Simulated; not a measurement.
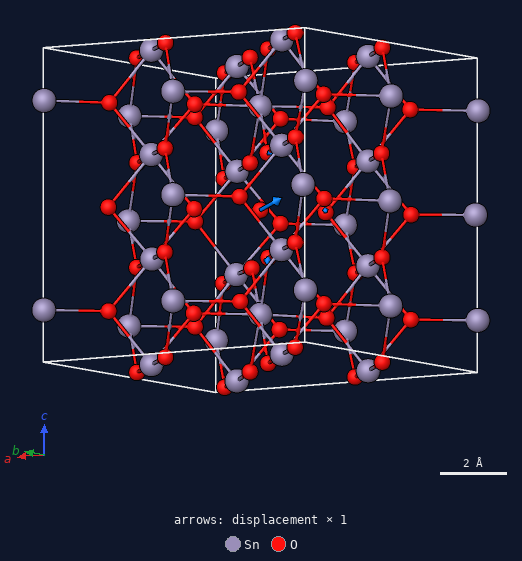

This is a relaxation of a defect cell of composition Sn23O49 (cell charge −2). The starting structure is drawn; blue arrows show the displacements, at their true length.

A ball-and-stick model of the cell of the calculation (origin shifted), seen from a free direction.

The calculation used DFT, PBEsol, PAW, plane waves. Settings: plane-wave cutoff 420 eV; k-point mesh 1 × 1 × 1; mesh shifted by (0.25, 0.25, 0.25); no spin polarisation; atoms relaxed in a fixed cell; force threshold 0.03 eV/Å; at most 80 steps.

> What happened in the run?

The largest move is that of an O atom, 0.94 Å roughly along [−3 0 1]. Largest moves by element: O 0.94 Å, Sn 0.17 Å. The lattice vectors keep their values. Near-neighbour distances that change, for instance: O–O 2.065 → 1.374 Å, O–O 2.030 → 1.560 Å, O–Sn 2.043 → 2.222 Å, O–Sn 2.086 → 1.934 Å. New near contacts form, among them: O–O (2.07 → 1.37 Å). Bond angles that change, for instance: Sn–O–Sn 128.6° → 144.2°, O–Sn–O 91.6° → 78.1°, O–Sn–O 78.5° → 91.3°. The energy falls by 3.451 eV per cell of the calculation in 14 geometry steps. The largest force component goes from 2 to 0.018 eV/Å.

Limits of the set-up: the cell is charged, on a uniform background, and energies carry no finite-size correction.

Time and hardware: the PBEsol relaxation behind this (72 atoms in its input) needed 18 s of wall time on one NVIDIA GB300 GPU, with 8 threads of Arm Neoverse V2. Command: `dft run in.yaml --threads 8 --pin off --max-ram 118750MiB --runs-dir r --events-out ev --progress --plain --backend cuda --devices 0,`. The host was shared, and the program was a development build.
